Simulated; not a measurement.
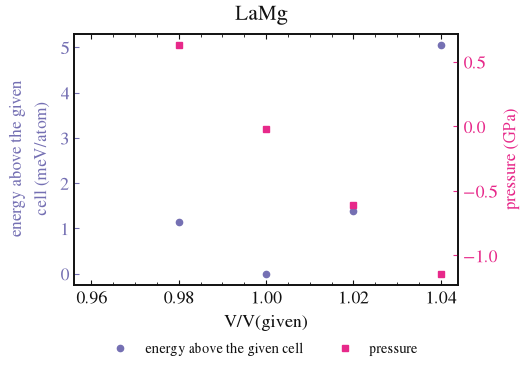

The plot gives the computed energy above the given cell and pressure against V/V(given) for LaMg, space group Pm-3m (No. 221) (cell built by us, not taken from a database).

Cell as given: a = 4.024 Å, b = 4.024 Å, c = 4.024 Å, α = 90.00°, β = 90.00°, γ = 90.00°; 2 atoms.

How it was computed, with an electronic-structure code: plane-wave density functional theory, PAW datasets, Gaussian smearing 0.05 eV: equation of state, the given zero-pressure cell scaled in volume with shape and atoms relaxed (as far as symmetry leaves them free). Level: BLYP, no spin polarisation. The state reached is without moments.

exact exchange fraction 0; fraction rule fixed; exchange screening 0 1/Å; wave cutoff 420 eV; k mesh 8×8×8.

V(given) is 32.57 Å³/atom.

The point at V/V(given) 0.96 is left out of the plot. What does the calculation give there?

| V/V(given) | energy above the given cell (meV/atom) | pressure (GPa) |
| --- | --- | --- |
| 0.96 | 5.05 | 1.35 |

Note: no spin-orbit coupling, which matters for these elements.

Run times: 5 of the runs behind this (BLYP single point; inputs of 2 atoms) needed 0.83 to 0.87 s of wall time each (median 0.84 s), on 4 threads of Arm Neoverse V1. The hosts were shared with other jobs. The program was a development build.
